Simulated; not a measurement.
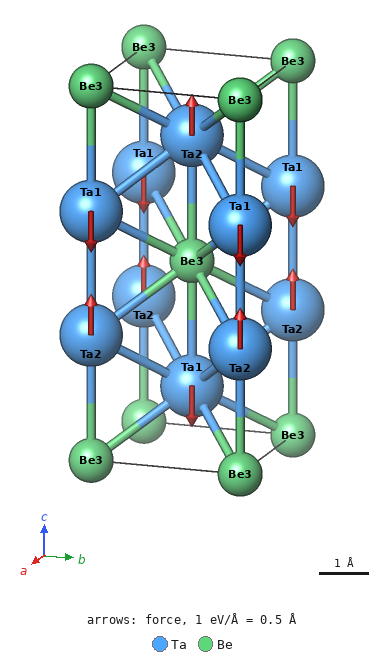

Starting geometry of crystalline Ta2Be (built on the MoSi2 (C11b)_139 type) (coarse preliminary run) with the computed forces as red arrows. A ball-and-stick model of the conventional cell (2 times the calculation's cell), seen slightly off an axis. Lengths and directions refer to the drawn axes.

Case: MoSi2 (C11b) type (I4/mmm, No. 139).

Method: DFT PBE, scalar-relativistic, plane waves, PAW. Set-up: plane-wave cutoff 420 eV; k-point mesh 8 × 8 × 8; occupations gaussian; smearing width 0.1 eV; no spin polarisation; cell and atoms relaxed; force threshold 0.04 eV/Å; at most 70 steps.

Question: Is this structure relaxed? If not, where do the atoms go?

Answer: It isn't relaxed: the largest force vector, on Ta atoms, is 1.79 eV/Å. The atoms end up moving mostly along the starting forces (cosine between the two patterns 1.00). The largest moves relative to the cell, 0.070 Å, are those of Ta1 and Ta2. Ta2 goes along +c. Be stays in place. Cell: a = b 3.289 → 3.290 Å (0.0 %), c 8.069 → 8.465 Å (+4.9 %). Volume +5.0 %. Some distances before and after: Ta1–Be3 2.703 → 2.906 Å, Ta1–Ta2 2.700 → 2.812 Å, Ta1–Ta2 (another image) 2.663 → 2.653 Å. The space group stays I4/mmm (No. 139). Over 4 accepted moves (5 points after the start) the energy falls by 70.1 meV per atom. Largest force component: 1.8 eV/Å at the start, 0.00052 eV/Å at the end. The pressure goes from 11.43 to 0.01 GPa. The SCF was repeated once at an unchanged geometry on a basis and grid sized afresh for the cell, which shifted the energy by 0.4 meV per atom at most.

Cost: the PBE cell relaxation behind this (3 atoms in its input) took 15 s on one thread of Arm Neoverse V2, with a peak memory of 0.34 GiB. Command: `dft run input.yaml --threads 1 --pin off --max-ram 2560MiB --backend cpu --events-out ev --progress --plain --runs-dir out`. The host was shared, so the time is rough. The program was a development build.
